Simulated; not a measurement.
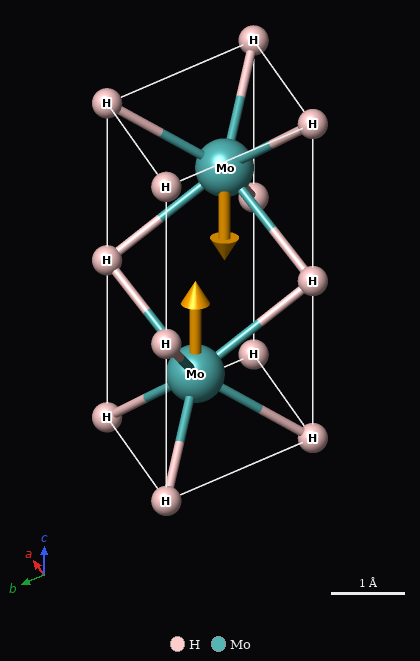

One vibrational mode of a crystal of MoH (a generated structure) at the zone centre. Displacements are drawn as orange arrows; their common scale and sign are arbitrary. A ball-and-stick model of the cell of the calculation, seen from a free direction.

The calculation used DFT PBE, scalar-relativistic, plane waves, PAW. Settings: plane-wave cutoff 420 eV; k-point mesh 18 × 18 × 10; occupations fermi dirac; smearing width 0.15 eV; no spin polarisation.

The frequencies depend somewhat on the k-mesh and the smearing.

> Give the symmetry, activity and frequency of this mode.

This is the B₁g mode at 197 cm⁻¹, optical level 2 of 6, counted from below, silent by symmetry (neither infrared- nor Raman-active). The H atoms stay at rest; all motion is along c; atoms of one kind move against one another, with no net shift of their sublattice.

Time and hardware: the PBE phonon run behind this took 7.1 min of wall time on one thread of Arm Neoverse N1, with a peak memory of 1.8 GiB. The host was shared, and the program was a development build.
